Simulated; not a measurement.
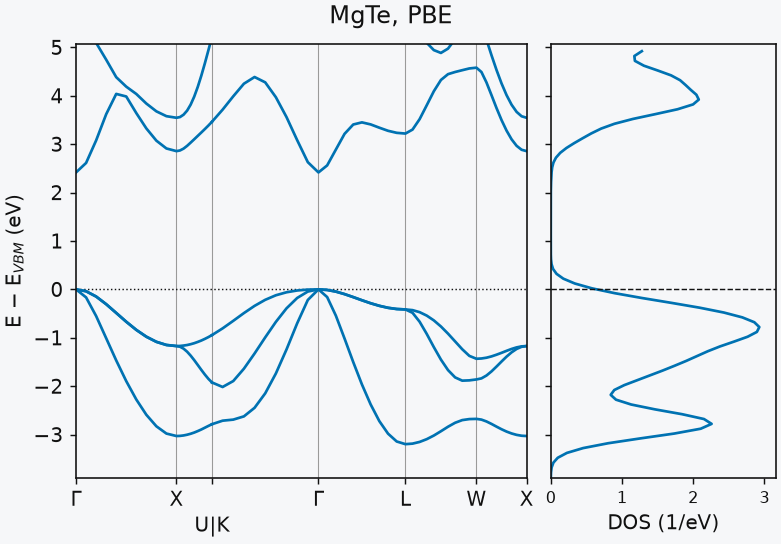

Band structure and density of states. Energies are counted from the top of the valence band. The DOS curve is built from the levels of the k mesh with Gaussians 0.55 eV wide, which also blur the band edges; ripples of that width can come from the mesh.

Which Bravais lattice do the labels of the path belong to?

A face-centred cubic lattice: the path Γ–X–U|K–Γ–L–W–X runs through the special points of its Brillouin zone.

Structure: zincblende MgTe, space group F-43m, 2 atoms in the primitive cell, relaxed with r2SCAN; cubic a = 6.466 Å.

Method: PBE, built-in PAW set, no spin polarisation, no spin-orbit coupling, 8×8×8 k mesh, 420 eV cutoff, Fermi-Dirac smearing of 0.02 eV.

What does the band structure say about the gap?

The material is gapped. The gap along this path is 2.42 eV and direct: both edges lie at Γ.

How many bands meet at the valence-band top?

Three bands meet at the valence-band top at Γ: it is triply degenerate (spin aside).

What are the direct gaps at Γ, L and X?

The direct gaps are 2.42 eV at Γ, 3.63 eV at L and 4.03 eV at X.

How much do the top valence band and the lowest conduction band disperse along the path?

The top valence band spans 1.4 eV and the lowest conduction band 2.2 eV.

Spin-orbit coupling is left out, which matters for Te. LDA, GGA and most meta-GGA functionals understate gaps. The usual form of MgTe is wurtzite or NiAs-type.

Run time: the PBE band structure behind this (2 atoms in its input) took 2.9 s of wall time on 2 threads of Arm Neoverse V2, with a peak memory of 0.33 GiB. Launch command: `dft run input.yaml --threads 2 --pin off --max-ram 2211MiB --backend cpu --events-out ev --progress --plain --runs-dir out`. The host was shared with other jobs. The program was a development build.
